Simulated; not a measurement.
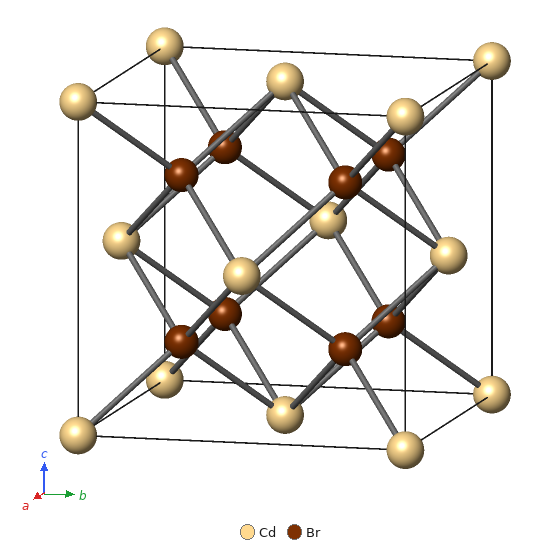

Shown here is a ball-and-stick view of the crystal, taken slightly off an axis. Atoms at the boundary of the conventional unit cell (the box) are drawn once for each face, edge or corner they touch. Cell: a = 7.01 Å, b = 7.01 Å, c = 7.01 Å, α = 90.00°, β = 90.00°, γ = 90.00°.

Source of the structure: a structure type filled with these elements by a generator (whether the compound takes this form wasn't checked). Earlier steps of the study may have refined or changed the cell and positions. The program was used for an electronic-structure calculation on it.

> Explain the picture.

Its composition is CdBr2. It belongs to space group Fm-3m (No. 225) and has a face-centred cubic lattice. The prototype is fluorite (CaF₂ type). Content of the cell: 4 Cd, 8 Br (Z = 4). About every Cd there are eight Br in a cubic arrangement at about 3.0 Å. The neighbours of Br are four Cd in a tetrahedral arrangement at about 3.0 Å. The bonds build a three-dimensional framework.

Electronic-structure method: DFT PBE, scalar-relativistic, plane waves, PAW. Parameters: E_cut = 420 eV, k-points about 0.16 Å⁻¹ apart, Gaussian smearing of 0.02 eV, no spin polarisation.

> Is it conducting or gapped at this level?

A semiconductor at this level, with a gap of 0.24 eV, indirect.

> What net charge does each kind of atom have (Bader)?

Cd +1.05 e; Br -0.52 e.

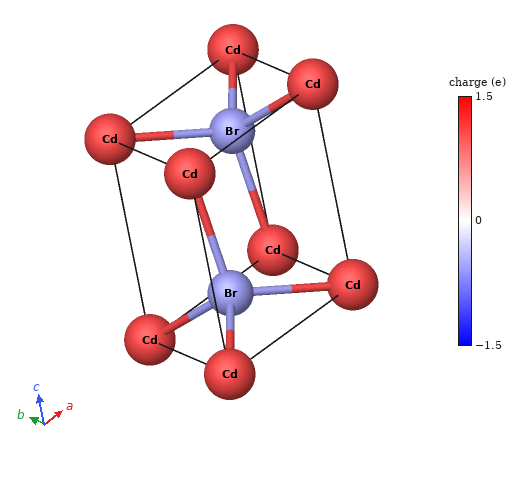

The atoms coloured by those charges. The run's cell of 3 atoms is drawn, so axes and origin can differ from the first picture.

> Is this an equilibrium geometry for the method given?

Yes. All forces vanish to within 0.01 eV/Å. The pressure is 0.0 GPa, close to zero.

Run time: the PBE single point behind this (3 atoms in its input) took 43 s of wall time on one thread of Arm Neoverse N1, with a peak memory of 0.41 GiB. Command: `dft run input.yaml --threads 1 --pin off --max-ram 2048MiB --backend cpu --events-out ev --progress --plain --runs-dir out`. The host was shared with other jobs. The program was a development build.
